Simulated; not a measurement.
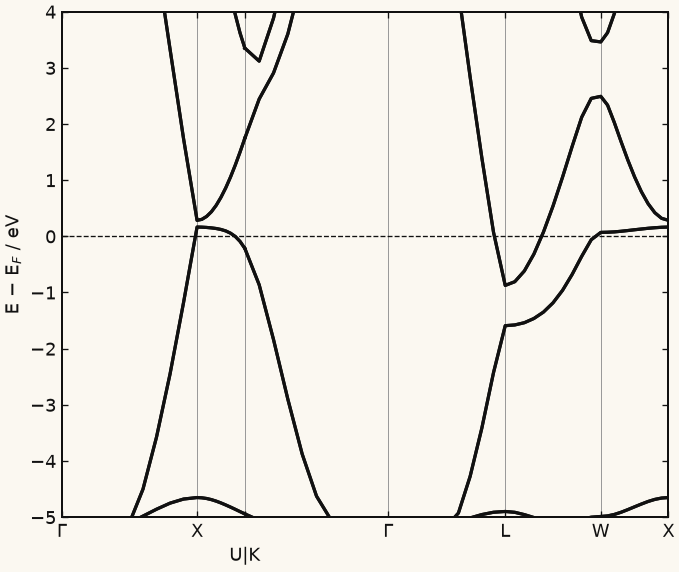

Write a caption that states what the plot shows.

Band structure of Hg, space group Fm-3m, 1 atom in the cell, fcc type. Computed with an electronic-structure code: DFT PBE, spin-orbit coupling, plane waves, PAW, 14×14×14 k mesh, 420 eV cutoff. Energies are counted from the Fermi level.

A metal: 4 spinor bands cross the Fermi level along this path (the two partners of a degenerate pair count as two). The last band that the electron count would fill rises to 0.16 eV above the Fermi level at X, leaving holes there, and the next band dips to 0.88 eV below it at L, holding electrons: an overlap of 1.04 eV.

Timing: the PBE single point with spin-orbit coupling behind this took 20 s of wall time on 4 threads (processor not recorded). The program was a development build.
